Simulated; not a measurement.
Given this structure, the end point of a relaxation with DFT PBE, scalar-relativistic, plane waves, PAW; the starting structure was generated, so it need not be a known form of this composition, written in its standard cell:

```yaml
crystal:
  lattice:
    - [2.86878, 0.00000, 0.00000]
    - [-1.43439, 2.48444, 0.00000]
    - [0.00000, 0.00000, 5.23850]
  atoms:
    - { symbol: Nb, position: [0.33333, 0.66667, 0.25000] }
    - { symbol: Nb, position: [0.66667, 0.33333, 0.75000] }
```

### Predict the [100] zone-axis pattern (80 kV, kinematic, B = 1 Å²).

The spots form a rectangular net whose two shortest vectors correspond to d = 5.24 Å and 2.48 Å, 90.0° apart. They are 0 0 1 (itself extinct) and 0 1 0. The pattern has symmetry 2mm. A screw axis and a glide plane both extinguish reflections such as 0 0 1, 0 0 3, 0 0 5; reflections such as 0 3 1, 0 3 3 are allowed by the space group but vanish because the atoms sit on special positions.

Strongest reflections with d > 0.85 Å, one of each family (|F|² from tabulated Gaussian fits of the electron scattering factors, times a small damping for the curvature of the Ewald sphere):

```
  hkl  d (Å)  I (strongest = 100)
0 0 2  2.619                  100
0 1 1  2.245                   56
0 1 0  2.484                   23
0 0 4  1.310                   20
0 1 3  1.429                   19
0 1 2  1.803                   12
```

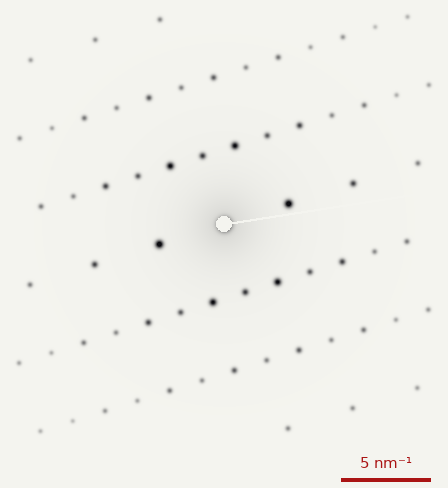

Calculated pattern, seen from the source side with [100] pointing towards the source.

Time and hardware: the PBE cell relaxation behind this (2 atoms in its input) took 35 s (wall time) on one thread (processor not recorded). The program was a development build.
